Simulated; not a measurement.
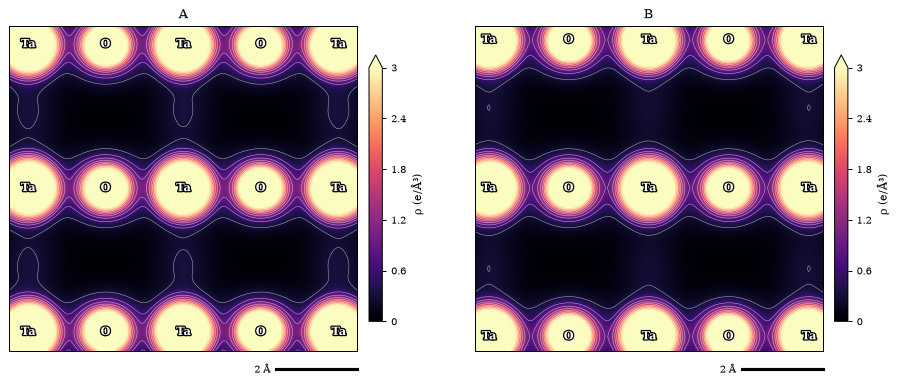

Ta2O5. The valence charge density (pseudo) of two cells that differ in size, on the (110) plane of each (indices in the axes of the calculation cell), at one length scale and on one colour scale: B has 13.2 Å³ an atom and A 12.1.

Method: DFT, PBE, plane-wave PAW, default files, scalar-relativistic, frozen cores.

Core electrons are frozen (PAW), and the valence fields are smoothed inside the atomic spheres.

Q: What changes from the larger cell to the smaller?

A: From the larger cell to the smaller, Ta–O goes from 1.97 to 1.92 Å, and the density at its midpoint from 0.92 to 1.1 e/Å³; the pressure goes from −1.3 to 23 GPa.

Run times: of two timed runs behind this, the shorter needed 33 s of wall time and the longer 40 s, on one thread of Intel Xeon Platinum 8488C (Sapphire Rapids). Shared hosts; development build.
